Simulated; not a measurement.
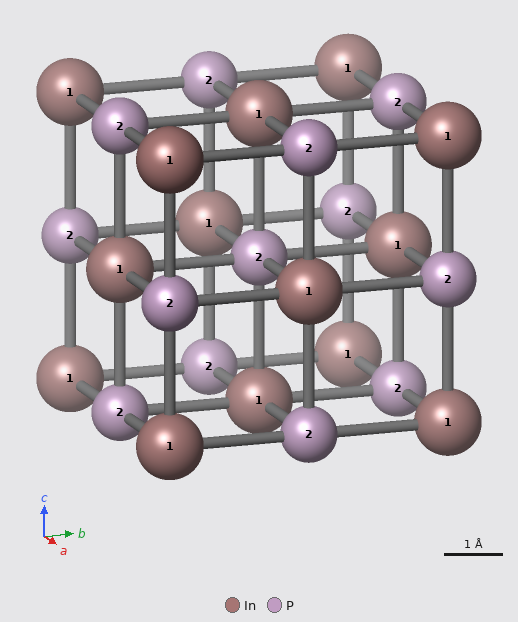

**Figure 1.** The structure as given in the input (ball-and-stick view of the cell 4 times as large as that of the calculation, set on its symmetry axes, seen slightly off an axis; atoms are numbered from 1 in the order of the input).

## Run report: InP, geometry relaxation (part 1 of 2)

InP (Fm-3m, 2 atoms in the cell), computed with DFT, PBE, PAW with the program's default frozen-core files, scalar-relativistic, no spin polarisation.

The structure was built on a prototype by a generator; it need not be a known phase. It belongs to a series of runs on one base structure; here: cell relaxed at zero pressure. Figures and captions count atoms from 1; the log counts them from 0 in places.

The program's output:
```
Engine: dft, x86_64-unknown-linux-gnu
Pseudopotentials: kind: paw
Pseudopotential: In, paw, valence charge 13, recommended cutoff 420 eV (normal), In.paw
Pseudopotential: P, paw, valence charge 5, recommended cutoff 420 eV (normal), P.paw
Functional definition: PBE
  parameter kappa = 0.804
  parameter beta = 0.06672455060314922
  exchange = pbe_x(kappa = kappa, mu = beta*pi^2/3)
  correlation = pbe_c(beta = beta)
Crystal: 2 atoms, lattice volume = 33.981 Å³
Basis set: ecut = 420 eV, 645 PW (Γ), exchange–correlation on 50×50×50 points (8 copies of the dense FFT grid, shifted against one another)
Bands: 13, of which v1, the nominal top of the filled ones, is band 9 counted from 1 (8 counted from 0)
Symmetry: 48 space group operations
Space group: Fm-3m (ITA 225), of the structure as read, at distance tolerance 3.2e-5 Å
k-points: 84 of 2197
Non-local potential: In, projectors of the file, l = 0: 2, l = 1: 2, l = 2: 2, l = 3: 2
Non-local potential: P, projectors of the file, l = 0: 2, l = 1: 2, l = 2: 2
PAW form: soft (Blöchl's): semilocal exchange-correlation on the pseudo side does not see the compensation charge
PAW one-centre angular grid: In, 590 points (default); XC on 64 Gauss nodes
PAW one-centre angular grid: P, 110 points (default); XC on 64 Gauss nodes
Initial density: superposition of atomic densities (neutral atoms: chi_scale 0, normalization atom), corrected by the library's trained network
Initial wavefunctions: pseudopotential atomic-orbital guess
Functional: x = pbe(κ = 0.804, μ = 0.2195149727645171), c = pbe(β = 0.06672455060314922)
SCF iter   1: F=—  HF=-6352.925586 eV  |F-HF|=—  |Δ(HF+E_count)|=         —  Δρ=2.28e-3  dr2=2.99e-3  ethr=1.77e-3  ⟨swp⟩=6.2  Hψ=7243  notcnv=0
preconditioner: auto → Kerker (q_TF=auto, 2.454 Å⁻¹)  [metal: Δε(μ)=0.018 eV  Ē_g=15.861 eV  σ=0.080 eV  W_gap=0.06  n_scr=14 (ndim 8)  ℏωp=27.0 eV  f_vac=0.000  D(μ)=0.71/eV (n_scr^D=0)]
SCF iter   2: F=—  HF=-6352.923862 eV  |F-HF|=—  |Δ(HF+E_count)|=   1.72e-3  Δρ=1.80e-3  dr2=1.17e-3  ethr=1.66e-5  ⟨swp⟩=2.2  Hψ=2301  notcnv=0
SCF iter   3: F=—  HF=-6352.923556 eV  |F-HF|=—  |Δ(HF+E_count)|=   3.06e-4  Δρ=6.36e-4  dr2=1.99e-4  ethr=6.51e-6  ⟨swp⟩=2.1  Hψ=1860  notcnv=0
SCF iter   4: F=—  HF=-6352.923513 eV  |F-HF|=—  |Δ(HF+E_count)|=   4.27e-5  Δρ=2.85e-4  dr2=1.59e-5  ethr=1.11e-6  ⟨swp⟩=2.8  Hψ=1833  notcnv=0
SCF iter   5: F=—  HF=-6352.923511 eV  |F-HF|=—  |Δ(HF+E_count)|=   1.87e-6  Δρ=3.45e-5  dr2=3.31e-7  ethr=8.86e-8  ⟨swp⟩=2.3  Hψ=1715  notcnv=0
SCF iter   6: F=-6352.923512 eV  HF=-6352.923512 eV  |F-HF|=3.63e-8  |Δ(HF+E_count)|=   2.78e-7  Δρ=1.54e-5  dr2=5.43e-8  ethr=5.56e-10  ⟨swp⟩=5.0  Hψ=3955  notcnv=0
SCF 1 converged in 6 iterations: F = -6352.923512 eV  dr2 = 5.43e-8
  greatest PAW one-centre occupation: 0.981 electrons in one spin orbital (limit 2), on the In atom at site 0 (counted from 0), in its partial waves of l = 2
relax step   1: F+E_penalty+E_count = -6352.92351151 eV  Δ(F+E_penalty+E_count) = +0.000e0 eV  max|allowed force component| = 1.118e-30 eV/Å  Δτ_max = 0.0000 Å  P = +28.134 GPa  Ω = 33.981 Å³  (6 SCF iters, dr2 threshold 1.00e-7 eV, accepted)
Crystal: 2 atoms, lattice volume = 39.197 Å³
Basis set: ecut = 420 eV, 749 PW (Γ), exchange–correlation on 50×50×50 points (8 copies of the dense FFT grid, shifted against one another)
Initial density: handed on by an earlier stage of this run
Initial wavefunctions: those handed on with the density
iter 1 solved again at ethr=2.59e-4 eV; its pass at ethr=3.10e-3 eV (dr2=4.66e-2 eV) is discarded
SCF iter   1: F=—  HF=-6353.469510 eV  |F-HF|=—  |Δ(HF+E_count)|=         —  Δρ=8.08e-3  dr2=4.67e-2  ethr=2.59e-4  ⟨swp⟩=1.4  Hψ=9042  notcnv=0
preconditioner: auto → Kerker (q_TF=auto, 2.396 Å⁻¹)  [metal: Δε(μ)=0.086 eV  Ē_g=15.218 eV  σ=0.080 eV  W_gap=0.25  n_scr=14 (ndim 8)  ℏωp=25.2 eV  f_vac=0.000  D(μ)=0.98/eV (n_scr^D=8)]
SCF iter   2: F=—  HF=-6353.458894 eV  |F-HF|=—  |Δ(HF+E_count)|=   1.06e-2  Δρ=4.39e-3  dr2=1.29e-2  ethr=2.59e-4  ⟨swp⟩=1.4  Hψ=1131  notcnv=0
SCF iter   3: F=—  HF=-6353.456430 eV  |F-HF|=—  |Δ(HF+E_count)|=   2.46e-3  Δρ=8.88e-4  dr2=2.92e-4  ethr=7.16e-5  ⟨swp⟩=2.0  Hψ=1405  notcnv=0
SCF iter   4: F=—  HF=-6353.456619 eV  |F-HF|=—  |Δ(HF+E_count)|=   1.89e-4  Δρ=2.56e-4  dr2=2.90e-5  ethr=1.62e-6  ⟨swp⟩=2.5  Hψ=1734  notcnv=0
SCF iter   5: F=—  HF=-6353.456639 eV  |F-HF|=—  |Δ(HF+E_count)|=   1.95e-5  Δρ=7.46e-5  dr2=2.99e-6  ethr=1.61e-7  ⟨swp⟩=2.9  Hψ=1933  notcnv=0
SCF iter   6: F=-6353.456641 eV  HF=-6353.456641 eV  |F-HF|=1.32e-9  |Δ(HF+E_count)|=   2.31e-6  Δρ=1.56e-5  dr2=8.08e-8  ethr=1.11e-9  ⟨swp⟩=3.7  Hψ=4577  notcnv=0
SCF 2 converged in 6 iterations: F = -6353.456641 eV  dr2 = 8.08e-8
  greatest PAW one-centre occupation: 0.982 electrons in one spin orbital (limit 2), on the In atom at site 0 (counted from 0), in its partial waves of l = 2
relax step   2: F+E_penalty+E_count = -6353.45664100 eV  Δ(F+E_penalty+E_count) = -5.331e-1 eV  max|allowed force component| = 7.642e-31 eV/Å  Δτ_max = 0.0000 Å  P = +7.250 GPa  Ω = 39.197 Å³  energy of the carried Pulay correction = -2.293e-3 eV  (6 SCF iters, dr2 threshold 2.00e-7 eV, accepted)
Crystal: 2 atoms, lattice volume = 41.399 Å³
Basis set: ecut = 420 eV, 869 PW (Γ), exchange–correlation on 50×50×50 points (8 copies of the dense FFT grid, shifted against one another)
iter 1 solved again at ethr=3.06e-5 eV; its pass at ethr=3.10e-3 eV (dr2=5.51e-3 eV) is discarded
SCF iter   1: F=—  HF=-6353.519180 eV  |F-HF|=—  |Δ(HF+E_count)|=         —  Δρ=2.68e-3  dr2=5.40e-3  ethr=3.06e-5  ⟨swp⟩=2.0  Hψ=8251  notcnv=0
preconditioner: auto → Kerker (q_TF=auto, 2.375 Å⁻¹)  [metal: Δε(μ)=0.074 eV  Ē_g=14.894 eV  σ=0.080 eV  W_gap=0.22  n_scr=14 (ndim 8)  ℏωp=24.5 eV  f_vac=0.000  D(μ)=1.04/eV (n_scr^D=8)]
SCF iter   2: F=—  HF=-6353.517972 eV  |F-HF|=—  |Δ(HF+E_count)|=   1.21e-3  Δρ=1.45e-3  dr2=1.48e-3  ethr=3.00e-5  ⟨swp⟩=1.2  Hψ=1105  notcnv=0
SCF iter   3: F=—  HF=-6353.517706 eV  |F-HF|=—  |Δ(HF+E_count)|=   2.66e-4  Δρ=2.97e-4  dr2=3.49e-5  ethr=8.22e-6  ⟨swp⟩=2.0  Hψ=1409  notcnv=0
SCF iter   4: F=—  HF=-6353.517725 eV  |F-HF|=—  |Δ(HF+E_count)|=   1.92e-5  Δρ=8.13e-5  dr2=3.29e-6  ethr=1.94e-7  ⟨swp⟩=2.1  Hψ=1479  notcnv=0
SCF iter   5: F=—  HF=-6353.517728 eV  |F-HF|=—  |Δ(HF+E_count)|=   2.58e-6  Δρ=2.41e-5  dr2=3.24e-7  ethr=1.83e-8  ⟨swp⟩=3.0  Hψ=1952  notcnv=0
SCF iter   6: F=-6353.517728 eV  HF=-6353.517728 eV  |F-HF|=9.70e-10  |Δ(HF+E_count)|=   2.73e-7  Δρ=5.40e-6  dr2=1.20e-8  ethr=1.11e-9  ⟨swp⟩=4.8  Hψ=3430  notcnv=0
SCF 3 converged in 6 iterations: F = -6353.517728 eV  dr2 = 1.20e-8
relax step   3: F+E_penalty+E_count = -6353.51772783 eV  Δ(F+E_penalty+E_count) = -6.109e-2 eV  max|allowed force component| = 1.003e-30 eV/Å  Δτ_max = 0.0000 Å  P = +2.021 GPa  Ω = 41.399 Å³  energy of the carried Pulay correction = -3.167e-3 eV  (6 SCF iters, dr2 threshold 2.00e-7 eV, accepted)
Crystal: 2 atoms, lattice volume = 42.318 Å³
iter 1 solved again at ethr=4.21e-6 eV; its pass at ethr=3.10e-3 eV (dr2=7.58e-4 eV) is discarded
SCF iter   1: F=—  HF=-6353.523997 eV  |F-HF|=—  |Δ(HF+E_count)|=         —  Δρ=1.02e-3  dr2=7.98e-4  ethr=4.21e-6  ⟨swp⟩=2.4  Hψ=7790  notcnv=0
preconditioner: auto → Kerker (q_TF=auto, 2.366 Å⁻¹)  [metal: Δε(μ)=0.071 eV  Ē_g=14.776 eV  σ=0.080 eV  W_gap=0.21  n_scr=14 (ndim 8)  ℏωp=24.2 eV  f_vac=0.000  D(μ)=1.07/eV (n_scr^D=8)]
SCF iter   2: F=—  HF=-6353.523821 eV  |F-HF|=—  |Δ(HF+E_count)|=   1.76e-4  Δρ=5.60e-4  dr2=2.29e-4  ethr=4.21e-6  ⟨swp⟩=1.1  Hψ=1102  notcnv=0
SCF iter   3: F=—  HF=-6353.523785 eV  |F-HF|=—  |Δ(HF+E_count)|=   3.60e-5  Δρ=1.17e-4  dr2=4.64e-6  ethr=1.27e-6  ⟨swp⟩=2.0  Hψ=1401  notcnv=0
SCF iter   4: F=—  HF=-6353.523784 eV  |F-HF|=—  |Δ(HF+E_count)|=   7.33e-7  Δρ=3.31e-5  dr2=7.55e-7  ethr=2.58e-8  ⟨swp⟩=2.1  Hψ=1475  notcnv=0
SCF iter   5: F=-6353.523784 eV  HF=-6353.523784 eV  |F-HF|=9.84e-9  |Δ(HF+E_count)|=   2.55e-7  Δρ=8.70e-6  dr2=4.58e-8  ethr=1.11e-9  ⟨swp⟩=5.0  Hψ=3903  notcnv=0
SCF 4 converged in 5 iterations: F = -6353.523784 eV  dr2 = 4.58e-8
relax step   4: F+E_penalty+E_count = -6353.52378445 eV  Δ(F+E_penalty+E_count) = -6.057e-3 eV  max|allowed force component| = 6.903e-31 eV/Å  Δτ_max = 0.0000 Å  P = +0.249 GPa  Ω = 42.318 Å³  energy of the carried Pulay correction = -3.517e-3 eV  (5 SCF iters, dr2 threshold 2.00e-7 eV, accepted)
Crystal: 2 atoms, lattice volume = 42.454 Å³
iter 1 solved again at ethr=8.17e-8 eV; its pass at ethr=3.10e-3 eV (dr2=1.47e-5 eV) is discarded
SCF iter   1: F=—  HF=-6353.523850 eV  |F-HF|=—  |Δ(HF+E_count)|=         —  Δρ=1.45e-4  dr2=1.60e-5  ethr=8.17e-8  ⟨swp⟩=2.9  Hψ=7480  notcnv=0
preconditioner: auto → Kerker (q_TF=auto, 2.365 Å⁻¹)  [metal: Δε(μ)=0.062 eV  Ē_g=14.753 eV  σ=0.080 eV  W_gap=0.19  n_scr=14 (ndim 8)  ℏωp=24.2 eV  f_vac=0.000  D(μ)=1.07/eV (n_scr^D=8)]
SCF iter   2: F=—  HF=-6353.523841 eV  |F-HF|=—  |Δ(HF+E_count)|=   8.95e-6  Δρ=7.88e-5  dr2=4.43e-6  ethr=8.17e-8  ⟨swp⟩=1.0  Hψ=1099  notcnv=0
SCF iter   3: F=-6353.523841 eV  HF=-6353.523840 eV  |F-HF|=9.99e-8  |Δ(HF+E_count)|=   5.86e-7  Δρ=1.71e-5  dr2=1.24e-7  ethr=8.61e-10  ⟨swp⟩=3.9  Hψ=4496  notcnv=0
SCF 5 converged in 3 iterations: F = -6353.523841 eV  dr2 = 1.24e-7
relax step   5: F+E_penalty+E_count = -6353.52384057 eV  Δ(F+E_penalty+E_count) = -5.612e-5 eV  max|allowed force component| = 2.334e-30 eV/Å  Δτ_max = 0.0000 Å  P = +0.003 GPa  Ω = 42.454 Å³  energy of the carried Pulay correction = -3.568e-3 eV  (3 SCF iters, dr2 threshold 1.55e-7 eV, accepted)
Basis set: ecut = 420 eV, 869 PW (Γ), exchange–correlation on 54×54×54 points (8 copies of the dense FFT grid, shifted against one another)
Initial wavefunctions: pseudopotential atomic-orbital guess (no wavefunctions were taken with the density)
iter 1 solved again at ethr=6.55e-7 eV; its pass at ethr=3.10e-3 eV (dr2=1.18e-4 eV) is discarded
SCF iter   1: F=—  HF=-6353.528579 eV  |F-HF|=—  |Δ(HF+E_count)|=         —  Δρ=2.78e-4  dr2=4.66e-6  ethr=6.55e-7  ⟨swp⟩=3.2  Hψ=9653  notcnv=0
preconditioner: auto → Kerker (q_TF=auto, 2.365 Å⁻¹)  [metal: Δε(μ)=0.061 eV  Ē_g=14.751 eV  σ=0.080 eV  W_gap=0.18  n_scr=14 (ndim 8)  ℏωp=24.2 eV  f_vac=0.000  D(μ)=1.07/eV (n_scr^D=8)]
SCF iter   2: F=—  HF=-6353.528598 eV  |F-HF|=—  |Δ(HF+E_count)|=   1.91e-5  Δρ=1.42e-4  dr2=1.12e-6  ethr=2.59e-8  ⟨swp⟩=2.1  Hψ=1888  notcnv=0
SCF iter   3: F=—  HF=-6353.528602 eV  |F-HF|=—  |Δ(HF+E_count)|=   4.17e-6  Δρ=2.96e-5  dr2=8.25e-8  ethr=6.20e-9  ⟨swp⟩=3.0  Hψ=1984  notcnv=0
SCF iter   4: F=—  HF=-6353.528602 eV  |F-HF|=—  |Δ(HF+E_count)|=   3.01e-7  Δρ=2.50e-6  dr2=1.77e-9  ethr=4.58e-10  ⟨swp⟩=2.4  Hψ=1739  notcnv=0
SCF iter   5: F=—  HF=-6353.528602 eV  |F-HF|=—  |Δ(HF+E_count)|=   3.09e-9  Δρ=6.72e-7  dr2=1.90e-10  ethr=9.82e-12  ⟨swp⟩=2.7  Hψ=1950  notcnv=0
SCF iter   6: F=-6353.528602 eV  HF=-6353.528602 eV  |F-HF|=1.64e-11  |Δ(HF+E_count)|=  2.52e-10  Δρ=1.65e-7  dr2=1.33e-11  ethr=1.00e-12  ⟨swp⟩=4.8  Hψ=5331  notcnv=0
SCF 6 converged in 6 iterations: F = -6353.528602 eV  dr2 = 1.33e-11
relax step   6: F+E_penalty+E_count = -6353.52860208 eV  Δ(F+E_penalty+E_count) = -4.762e-3 eV  max|allowed force component| = 4.273e-31 eV/Å  Δτ_max = 0.0000 Å  P = +0.107 GPa  Ω = 42.454 Å³  stress off target by 1.07e-1 GPa  SCF on the basis re-selected at this cell (its energy is not comparable with the rows above)  (6 SCF iters)
basis re-selected at this cell: Δ(F+E_penalty+E_count) = -4.762e-3 eV, ΔP = +0.104 GPa vs the last step (what re-selecting the basis moved, of the pressure what is left beyond the Pulay correction that the steps carried, after the strain that the cell walked since its last selection, with what the two solves' SCF thresholds leave and, on support functions, any second-order correction that the steps lacked; it is no measure of the basis error at this ecutwfc). The dense FFT grid was sized anew with the basis: this SCF ran on 27×27×27 points, the steps before it on 25×25×25, so part of this shift can come from that change (see relax.cell in the input reference). This SCF's stress stands 1.07e-1 GPa from its target on what of the cell is left free (relax.cell.stress_tol is 5.00e-2 GPa) and its largest allowed force component is 4.27e-31 eV/Å (relax.f_tol is 5.00e-3 eV/Å): not within both, so this SCF does not close the relaxation
Crystal: 2 atoms, lattice volume = 42.514 Å³
iter 1 solved again at ethr=1.85e-8 eV; its pass at ethr=3.10e-3 eV (dr2=3.34e-6 eV) is discarded
SCF iter   1: F=—  HF=-6353.528606 eV  |F-HF|=—  |Δ(HF+E_count)|=         —  Δρ=6.33e-5  dr2=3.10e-6  ethr=1.85e-8  ⟨swp⟩=3.0  Hψ=7586  notcnv=0
preconditioner: auto → Kerker (q_TF=auto, 2.364 Å⁻¹)  [metal: Δε(μ)=0.063 eV  Ē_g=14.746 eV  σ=0.080 eV  W_gap=0.19  n_scr=14 (ndim 8)  ℏωp=24.2 eV  f_vac=0.000  D(μ)=1.07/eV (n_scr^D=8)]
SCF iter   2: F=—  HF=-6353.528606 eV  |F-HF|=—  |Δ(HF+E_count)|=   2.77e-7  Δρ=3.41e-5  dr2=8.16e-7  ethr=1.72e-8  ⟨swp⟩=1.0  Hψ=1098  notcnv=0
SCF iter   3: F=-6353.528606 eV  HF=-6353.528606 eV  |F-HF|=1.10e-8  |Δ(HF+E_count)|=   1.50e-7  Δρ=7.31e-6  dr2=2.57e-8  ethr=1.59e-10  ⟨swp⟩=4.3  Hψ=4574  notcnv=0
SCF 7 converged in 3 iterations: F = -6353.528606 eV  dr2 = 2.57e-8
```

Timing: the run behind this (2 atoms in its input) took 13 s of wall time on one thread of AMD EPYC 7B13 (Zen 3), with a peak memory of 0.41 GiB. The command was `dft run input.yaml --threads 1 --pin off --max-ram 3584MiB --backend cpu --events-out ev --progress --plain --runs-dir out`. The host was shared with other jobs. The program was a development build.
